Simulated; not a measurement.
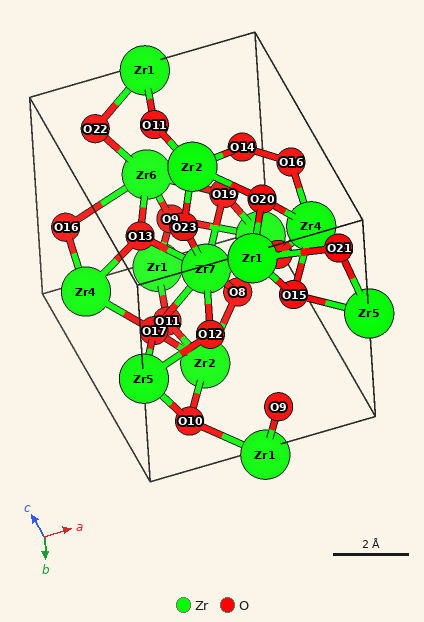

Figure 1. The input geometry (ball-and-stick view of the cell of the calculation, set on other vectors, seen at an oblique angle; atoms are numbered from 1 in the order of the input).

**Density-of-states calculation, with input and output: Zr7O16**

- system: Zr7O16 (P1, 23 atoms in the cell)
- method: DFT PBE, scalar-relativistic, plane waves, PAW, no spin polarisation

The structure was built on a prototype by a generator; it need not be a known phase. It belongs to a series of runs on one base structure; here: 1 of 8 Zr atoms taken out at random, relaxed. Figures and captions count atoms from 1; the log counts them from 0 in places.

**The input**
```yaml
crystal:
  lattice:
    - [0.113516, 5.48317, 5.749629]
    - [5.45337, 0.411558, 5.451587]
    - [5.487336, 5.219095, 0.377592]
  atoms:
    - { symbol: Zr, position: [0.9628190221, 0.5256339184, 0.5063251701] }
    - { symbol: Zr, position: [0.016583265, 0.5216047044, 0.008811868] }
    - { symbol: Zr, position: [0.050335422, 0.0113296017, 0.0075268499] }
    - { symbol: Zr, position: [0.5623483396, 0.4808723734, 0.5174956763] }
    - { symbol: Zr, position: [0.4830369919, 0.4994182174, 0.9803206168] }
    - { symbol: Zr, position: [0.5260316877, 0.0162177585, 0.5314516787] }
    - { symbol: Zr, position: [0.4704208661, 0.030891677, 0.0301180529] }
    - { symbol: O, position: [0.1333106381, 0.1701508985, 0.068315905] }
    - { symbol: O, position: [0.2087754285, 0.2178071936, 0.591428722] }
    - { symbol: O, position: [0.1428031257, 0.6292888202, 0.1335898444] }
    - { symbol: O, position: [0.0086701255, 0.5793817701, 0.7089301903] }
    - { symbol: O, position: [0.479537448, 0.1517646972, 0.2137607655] }
    - { symbol: O, position: [0.5700375468, 0.148372445, 0.6674305791] }
    - { symbol: O, position: [0.7264425179, 0.4687432679, 0.0627750303] }
    - { symbol: O, position: [0.6083369583, 0.6684994798, 0.6139580721] }
    - { symbol: O, position: [0.5681656407, 0.4141304918, 0.26328964] }
    - { symbol: O, position: [0.3580715125, 0.4338409456, 0.8505779763] }
    - { symbol: O, position: [0.3948268893, 0.7718267283, 0.3251399372] }
    - { symbol: O, position: [0.3931898877, 0.8473716725, 0.9008948781] }
    - { symbol: O, position: [0.873740123, 0.4150103941, 0.3670410276] }
    - { symbol: O, position: [0.8176019942, 0.2658951778, 0.8458029432] }
    - { symbol: O, position: [0.854573159, 0.9088682518, 0.3332620258] }
    - { symbol: O, position: [0.7850570428, 0.82896827, 0.9831341301] }
basis:
  ecutwfc: 420
kpoints:
  mp_grid: { grid: [5, 6, 6] }
hamiltonian:
  xc: pbe
scf:
  occupations: { method: gaussian, width: 0.1 }
  n_extra_bands: 11
output:
  forces: true
  stress: true
  eigenvalues: true
  populations: true
  dos:
    method: { smearing: { sigma: 0.1, scheme: gaussian } }
    projected: true
    de: 0.02
```

Hardware: 4 threads of Intel Xeon @ 2.50GHz (Skylake/Cascade Lake), 32 GiB of memory available, shared host.

Launched with:
```bash
dft run input.yaml --threads 4 --pin off --max-ram 9216MiB --backend cpu --events-out ev --progress --plain --runs-dir out
```

**Log**
```
scf.n_extra_bands = 11 over 90 filled bands (N_el = 180.0): the run solves 101 bands
Engine: dft, x86_64-unknown-linux-gnu
Pseudopotentials: kind: paw
Pseudopotential: Zr, paw, valence charge 12, recommended cutoff 420 eV (normal), Zr.paw
Pseudopotential: O, paw, valence charge 6, recommended cutoff 420 eV (normal), O.paw
Functional definition: PBE
  parameter kappa = 0.804
  parameter beta = 0.06672455060314922
  exchange = pbe_x(kappa = kappa, mu = beta*pi^2/3)
  correlation = pbe_c(beta = beta)
Crystal: 23 atoms, lattice volume = 300.184 Å³
Basis set: ecut = 420 eV, 5879 PW (Γ), exchange–correlation on 108×108×108 points (8 copies of the dense FFT grid, shifted against one another)
Bands: 101, of which v1, the nominal top of the filled ones, is band 90 counted from 1 (89 counted from 0)
Symmetry: 1 space group operations
Space group: P1 (ITA 1), of the structure as read, at distance tolerance 6.7e-5 Å
k-points: 92 of 180 (time reversal used)
Non-local potential: Zr, projectors of the file, l = 0: 3, l = 1: 2, l = 2: 2, l = 3: 2
Non-local potential: O, projectors of the file, l = 0: 2, l = 1: 2, l = 2: 1
PAW form: soft (Blöchl's): semilocal exchange-correlation on the pseudo side does not see the compensation charge
PAW one-centre angular grid: Zr, 590 points (default); XC on 64 Gauss nodes
PAW one-centre angular grid: O, 110 points (default); XC on 64 Gauss nodes
Initial density: superposition of atomic densities (neutral atoms: chi_scale 0, normalization atom), corrected by the library's trained network
Initial wavefunctions: pseudopotential atomic-orbital guess
Functional: x = pbe(κ = 0.804, μ = 0.2195149727645171), c = pbe(β = 0.06672455060314922)
SCF iter   1: F=—  HF=-38393.456960 eV  |F-HF|=—  |Δ(HF+E_count)|=         —  Δρ=3.79e-2  dr2=5.75e0  ethr=1.77e-3  ⟨swp⟩=4.0  Hψ=34866  notcnv=0  defer=313
preconditioner: auto → LDOS  [insulator: Δε(μ)=0.134 eV  Ē_g=15.252 eV  σ=0.100 eV  W_gap=0.65  n_scr=72 (ndim 8)  ℏωp=27.6 eV  f_vac=0.094  D(μ)=2.59/eV (n_scr^D=14)  ε∞_Penn≈4.3  β→1.0]
SCF iter   2: F=—  HF=-38393.455572 eV  |F-HF|=—  |Δ(HF+E_count)|=   1.39e-3  Δρ=3.97e-2  dr2=6.05e0  ethr=1.77e-3  ⟨swp⟩=3.4  Hψ=18084  notcnv=0  defer=319
SCF iter   3: F=—  HF=-38393.054942 eV  |F-HF|=—  |Δ(HF+E_count)|=   4.01e-1  Δρ=2.08e-2  dr2=1.66e0  ethr=1.77e-3  ⟨swp⟩=3.0  Hψ=11878  notcnv=0  defer=304
SCF iter   4: F=—  HF=-38393.008571 eV  |F-HF|=—  |Δ(HF+E_count)|=   4.64e-2  Δρ=6.29e-3  dr2=1.52e-1  ethr=9.20e-4  ⟨swp⟩=2.0  Hψ=9435  notcnv=0  defer=304
SCF iter   5: F=—  HF=-38393.005420 eV  |F-HF|=—  |Δ(HF+E_count)|=   3.15e-3  Δρ=4.58e-3  dr2=7.68e-2  ethr=8.43e-5  ⟨swp⟩=1.1  Hψ=11062  notcnv=0  defer=285
SCF iter   6: F=—  HF=-38393.001835 eV  |F-HF|=—  |Δ(HF+E_count)|=   3.58e-3  Δρ=3.11e-3  dr2=3.38e-2  ethr=4.27e-5  ⟨swp⟩=2.0  Hψ=12996  notcnv=0  defer=285
SCF iter   7: F=—  HF=-38393.002268 eV  |F-HF|=—  |Δ(HF+E_count)|=   4.33e-4  Δρ=1.93e-3  dr2=1.28e-2  ethr=1.88e-5  ⟨swp⟩=2.1  Hψ=10328  notcnv=0  defer=285
SCF iter   8: F=—  HF=-38393.001688 eV  |F-HF|=—  |Δ(HF+E_count)|=   5.81e-4  Δρ=1.24e-3  dr2=5.43e-3  ethr=7.10e-6  ⟨swp⟩=2.0  Hψ=12763  notcnv=0  defer=285
SCF iter   9: F=—  HF=-38393.001577 eV  |F-HF|=—  |Δ(HF+E_count)|=   1.11e-4  Δρ=7.00e-4  dr2=1.74e-3  ethr=3.02e-6  ⟨swp⟩=1.0  Hψ=8998  notcnv=0  defer=285
SCF iter  10: F=—  HF=-38393.001487 eV  |F-HF|=—  |Δ(HF+E_count)|=   8.93e-5  Δρ=4.26e-4  dr2=6.40e-4  ethr=9.69e-7  ⟨swp⟩=2.4  Hψ=12004  notcnv=0  defer=285
SCF iter  11: F=—  HF=-38393.001455 eV  |F-HF|=—  |Δ(HF+E_count)|=   3.26e-5  Δρ=2.28e-4  dr2=1.85e-4  ethr=3.56e-7  ⟨swp⟩=2.1  Hψ=12577  notcnv=0  defer=285
SCF iter  12: F=—  HF=-38393.001434 eV  |F-HF|=—  |Δ(HF+E_count)|=   2.13e-5  Δρ=1.10e-4  dr2=4.18e-5  ethr=1.03e-7  ⟨swp⟩=2.0  Hψ=12977  notcnv=0  defer=285
SCF iter  13: F=—  HF=-38393.001177 eV  |F-HF|=—  |Δ(HF+E_count)|=   2.56e-4  Δρ=6.91e-5  dr2=1.54e-5  ethr=2.32e-8  ⟨swp⟩=2.8  Hψ=14987  notcnv=0  defer=285
SCF iter  14: F=—  HF=-38393.001177 eV  |F-HF|=—  |Δ(HF+E_count)|=   1.68e-7  Δρ=4.85e-5  dr2=6.94e-6  ethr=8.58e-9  ⟨swp⟩=2.3  Hψ=14594  notcnv=0  defer=285
SCF iter  15: F=—  HF=-38393.001177 eV  |F-HF|=—  |Δ(HF+E_count)|=   3.04e-7  Δρ=3.70e-5  dr2=3.83e-6  ethr=3.85e-9  ⟨swp⟩=1.0  Hψ=8998  notcnv=0  defer=285
SCF iter  16: F=—  HF=-38393.001176 eV  |F-HF|=—  |Δ(HF+E_count)|=   2.51e-7  Δρ=2.23e-5  dr2=1.48e-6  ethr=2.13e-9  ⟨swp⟩=2.5  Hψ=13674  notcnv=0  defer=285
SCF iter  17: F=—  HF=-38393.001176 eV  |F-HF|=—  |Δ(HF+E_count)|=   1.07e-7  Δρ=1.31e-5  dr2=5.54e-7  ethr=8.22e-10  ⟨swp⟩=2.5  Hψ=13840  notcnv=0  defer=285
SCF iter  18: F=—  HF=-38393.001176 eV  |F-HF|=—  |Δ(HF+E_count)|=   1.10e-8  Δρ=8.73e-6  dr2=2.82e-7  ethr=3.08e-10  ⟨swp⟩=2.4  Hψ=14089  notcnv=0  defer=285
SCF iter  19: F=-38393.001176 eV  HF=-38393.001176 eV  |F-HF|=7.37e-8  |Δ(HF+E_count)|=   1.40e-8  Δρ=4.72e-6  dr2=8.75e-8  ethr=5.56e-11  ⟨swp⟩=11.2  Hψ=36370  notcnv=0
SCF 1 converged in 19 iterations: F = -38393.001176 eV  dr2 = 8.75e-8
  greatest PAW one-centre occupation: 0.995 electrons in one spin orbital (limit 2), on the Zr atom at site 3 (counted from 0), in its partial waves of l = 0
```

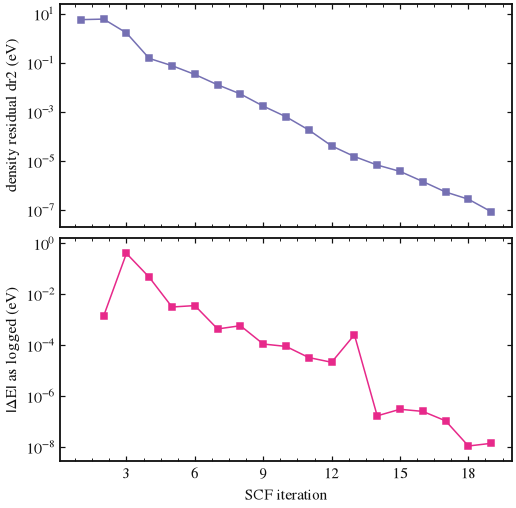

Figure 2. Convergence of the self-consistent field: density residual dr2 and size of the energy change against the SCF iteration. The residual falls almost steadily, with no more than small rises.

```
SCF converged after 19 iterations
Free energy (F): -38393.001176 eV
Harris-Foulkes:  -38393.001176 eV  (|F-HF|=7.37e-8)
Internal energy: -38392.927049 eV  (E = F + TS)
E sigma→0 (E₀):  -38392.964113 eV
Entropy (-TS):   -0.074127 eV (-3.223 meV/atom)
Fermi energy:    8.112523 eV
--- Per-component energies (eV) ---
  E_band       = -1047.178323
  E_kinetic    = 5137.376292
  E_local      = -11938.028933  (includes V_loc(G=0)·N_el)
  E_nonlocal   = 1299.344659
  E_hartree    = 4211.878811
  E_xc         = -2319.845636
  E_vxc        = -2852.138898  (∫ρ·V_xc dr)
  E_paw        = -23194.997392  (= ΣΔE_a)
  E_vpaw       = -1117.526824  (= ΣTr[D̂ρ^β])
  E_aug_tail   = 0.039124  (compensation charges beyond the density's cutoff)
  E_ewald      = -11588.693974
  E_smearing   = -0.074127  (= −TS)
  E_closure    = -0.000000  (closes the sum)
  Σ components = -38393.001176   (vs F -38393.001176, Δ=0.00e0)
--- Forces (eV/Å), atoms counted from 1 ---
  atom   1  Zr    -0.01652642    -0.01508811    -0.01507763
  atom   2  Zr    -0.01722188     0.03165858    -0.03498967
  atom   3  Zr     0.01525867    -0.01293160    -0.00974205
  atom   4  Zr     0.01803244    -0.00710976    -0.00471246
  atom   5  Zr     0.00937476     0.00533860     0.01005288
  atom   6  Zr    -0.00523705    -0.00937656     0.01184398
  atom   7  Zr     0.02502116    -0.01217870    -0.00520574
  atom   8  O      0.00471082     0.01949237     0.00320439
  atom   9  O      0.01673110     0.01012181     0.01130909
  atom  10  O      0.00336595     0.00225189    -0.01204333
  atom  11  O     -0.00492500     0.00194855     0.01581972
  atom  12  O      0.00373428    -0.00059357    -0.02791085
  atom  13  O      0.01122783    -0.00614984     0.02574365
  atom  14  O     -0.01750080    -0.01028275     0.02850945
  atom  15  O     -0.00042591     0.00165219     0.00525041
  atom  16  O     -0.01554717    -0.01669523    -0.01576772
  atom  17  O     -0.00246970    -0.00580200     0.00140774
  atom  18  O      0.00395155     0.02157856    -0.00507400
  atom  19  O      0.00369701     0.00395507    -0.00188209
  atom  20  O      0.00131885     0.00792890     0.02148123
  atom  21  O     -0.01230947    -0.00145559    -0.01940852
  atom  22  O     -0.00406527     0.02078510     0.00654372
  atom  23  O     -0.02026192    -0.02905122     0.01078462
  max |Σ_I F_I| component: 1.37e-4 eV/Å
--- Stress (GPa, compression-positive) ---
       -0.042554       0.004951      -0.102852
        0.004951       0.033790       0.035693
       -0.102852       0.035693      -0.025334
  P = ⅓ Tr σ = -0.0114 GPa (-0.114 kbar)
--- Band table (eV; the first three rows and the last of 92) ---
  k-point 0: bands = ["-39.7267", "-39.6311", "-39.5188", "-39.4739", "-39.4636", "-39.4076", "-39.3501", "-18.5219", "-18.1348", "-18.0720", "-18.0397", "-17.9716", "-17.9370", "-17.9058", "-17.7942", "-17.7177", "-17.6645", "-17.6460", "-17.6243", "-17.5897", "-17.5260", "-17.5133", "-17.4928", "-17.4598", "-17.4552", "-17.4293", "-17.4260", "-17.3746", "-14.5980", "-9.2198", "-8.8832", "-8.5674", "-8.3977", "-8.1847", "-8.0997", "-8.0682", "-7.9012", "-7.6700", "-7.5906", "-7.2650", "-7.2381", "-7.2000", "-7.1787", "-6.8133", "1.0859", "1.8849", "2.2386", "3.6338", "3.6756", "3.7995", "3.8866", "4.0870", "4.2002", "4.3164", "4.3742", "4.5277", "4.8221", "4.9618", "5.0237", "5.1444", "5.2509", "5.3767", "5.5539", "5.6149", "5.6670", "5.6824", "5.7997", "5.8396", "5.8537", "6.0041", "6.0868", "6.2105", "6.2338", "6.3156", "6.3701", "6.5775", "6.6443", "6.7151", "6.8179", "6.9087", "7.0147", "7.0940", "7.2775", "7.4257", "7.4359", "7.4855", "7.5464", "7.6767", "7.8328", "8.1255", "8.2455", "12.0865", "12.2256", "12.3463", "12.4350", "12.6234", "12.6710", "12.7693", "12.9481", "13.0872", "13.1917"]
  k-point 1: bands = ["-39.7265", "-39.6310", "-39.5190", "-39.4735", "-39.4641", "-39.4073", "-39.3506", "-18.5007", "-18.1191", "-18.0620", "-18.0261", "-17.9571", "-17.9155", "-17.8888", "-17.8016", "-17.7226", "-17.6754", "-17.6510", "-17.6247", "-17.5959", "-17.5438", "-17.5297", "-17.4986", "-17.4742", "-17.4649", "-17.4419", "-17.4336", "-17.3976", "-14.5816", "-9.1778", "-8.8650", "-8.5490", "-8.3577", "-8.1726", "-8.0823", "-8.0440", "-7.8901", "-7.6978", "-7.6072", "-7.3100", "-7.2830", "-7.2312", "-7.1940", "-6.8123", "1.0749", "1.8691", "2.2552", "3.6423", "3.7299", "3.8111", "3.9106", "4.0077", "4.1937", "4.3628", "4.4047", "4.5244", "4.8030", "4.9251", "4.9913", "5.1001", "5.2685", "5.3283", "5.4521", "5.5587", "5.6116", "5.6559", "5.7979", "5.8546", "5.9415", "6.0067", "6.1296", "6.1915", "6.3227", "6.3814", "6.4484", "6.5685", "6.6535", "6.7085", "6.8066", "6.9481", "6.9998", "7.0663", "7.2647", "7.3509", "7.3862", "7.5425", "7.5956", "7.6886", "7.8417", "8.1199", "8.2276", "12.0925", "12.1831", "12.3407", "12.5076", "12.6224", "12.7129", "12.7796", "13.0225", "13.1382", "13.1994"]
  k-point 2: bands = ["-39.7262", "-39.6307", "-39.5192", "-39.4725", "-39.4651", "-39.4065", "-39.3516", "-18.4529", "-18.0859", "-18.0410", "-18.0076", "-17.9094", "-17.8667", "-17.8392", "-17.8158", "-17.7383", "-17.7018", "-17.6654", "-17.6404", "-17.6086", "-17.5826", "-17.5655", "-17.5402", "-17.5035", "-17.4816", "-17.4582", "-17.4494", "-17.4276", "-14.5494", "-9.0871", "-8.8326", "-8.5096", "-8.2554", "-8.1363", "-8.0525", "-7.9826", "-7.8886", "-7.7516", "-7.6394", "-7.4151", "-7.3729", "-7.3236", "-7.2053", "-6.8139", "1.0536", "1.8381", "2.2928", "3.6606", "3.8060", "3.8716", "3.9430", "3.9870", "4.1769", "4.3393", "4.4447", "4.5480", "4.7105", "4.8117", "4.9309", "4.9815", "5.2050", "5.3032", "5.4021", "5.4756", "5.5893", "5.6453", "5.8216", "5.8859", "6.0077", "6.0691", "6.1717", "6.2155", "6.3319", "6.4166", "6.5272", "6.5961", "6.6732", "6.7399", "6.8488", "6.9035", "7.0132", "7.1443", "7.2534", "7.3230", "7.3910", "7.5256", "7.5956", "7.6483", "7.8248", "8.1354", "8.2096", "12.0295", "12.1377", "12.4610", "12.5433", "12.6549", "12.7807", "12.8744", "13.0459", "13.0636", "13.2327"]
  k-point 91: bands = ["-39.7262", "-39.6312", "-39.5184", "-39.4735", "-39.4639", "-39.4085", "-39.3502", "-18.4681", "-18.0984", "-17.9938", "-17.9643", "-17.9239", "-17.8837", "-17.8606", "-17.8046", "-17.7372", "-17.7142", "-17.6845", "-17.6484", "-17.6296", "-17.5793", "-17.5759", "-17.5475", "-17.5265", "-17.4693", "-17.4592", "-17.4361", "-17.3757", "-14.5542", "-9.0312", "-8.7899", "-8.5240", "-8.3326", "-8.0717", "-8.0242", "-7.9341", "-7.8862", "-7.7178", "-7.6512", "-7.5435", "-7.4689", "-7.2959", "-7.1945", "-6.8115", "1.0477", "1.8422", "2.2933", "3.5808", "3.7028", "3.8151", "3.8657", "4.0872", "4.2719", "4.3336", "4.4401", "4.5976", "4.6815", "4.7446", "4.8741", "5.0290", "5.1307", "5.2822", "5.3405", "5.4846", "5.5791", "5.6428", "5.7335", "5.9486", "6.0294", "6.1260", "6.2532", "6.3563", "6.4547", "6.4767", "6.5294", "6.6490", "6.7047", "6.7826", "6.8816", "6.9978", "7.1090", "7.1704", "7.2657", "7.2968", "7.4109", "7.4708", "7.5534", "7.6284", "7.7292", "7.9545", "8.2423", "12.0441", "12.2188", "12.3180", "12.4449", "12.6187", "12.8098", "12.8530", "13.0136", "13.1172", "13.3171"]
--- Löwdin populations: 23 sites ---
  site symbol       q [e]
     0     Zr     10.5426
     1     Zr     10.5577
     2     Zr     10.4994
     3     Zr     10.5817
     4     Zr     10.5896
     5     Zr     10.5371
     6     Zr     10.5452
     7      O      6.6255
     8      O      6.6369
     9      O      6.7135
    10      O      6.5674
    11      O      6.6468
    12      O      6.6349
    13      O      6.1957
    14      O      6.6622
    15      O      6.2430
    16      O      6.6597
    17      O      6.5798
    18      O      6.6818
    19      O      6.6538
    20      O      6.6535
    21      O      6.6536
    22      O      6.5847
  spilling = 0.004189 (of n_electrons = 180.000000)
```

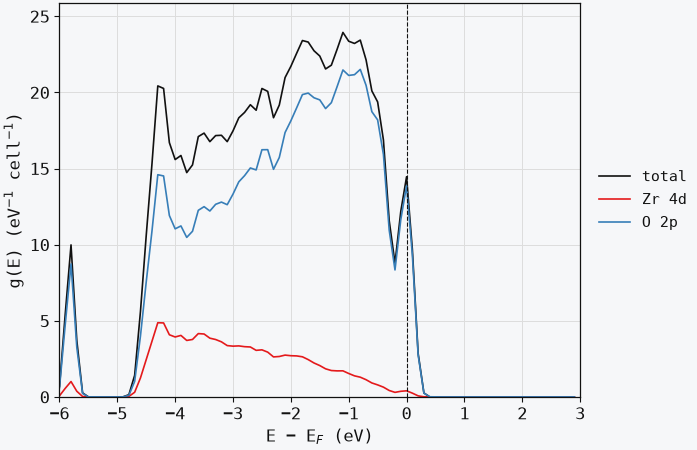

Figure 3. Density of states (projected on Löwdin-orthogonalised atomic shells), with energies from the Fermi level. There are states at the Fermi level: a metal at this level of theory.

**Results in brief**

| quantity | value |
| --- | --- |
| outcome | converged |
| space group (tolerance 0.01 Å) | P1 (1) |
| electrons treated | 180 |
| free energy | −38393.0012 eV |
| Fermi energy | 8.113 eV |
| gap on the k-point mesh | none (metallic) |
| pressure | −0.01 GPa |
| largest force (length of the vector) | 0.050 eV/Å |
| wall time | 3.1 min (CPU time 12 min) |
| peak memory | 2.2 GiB |
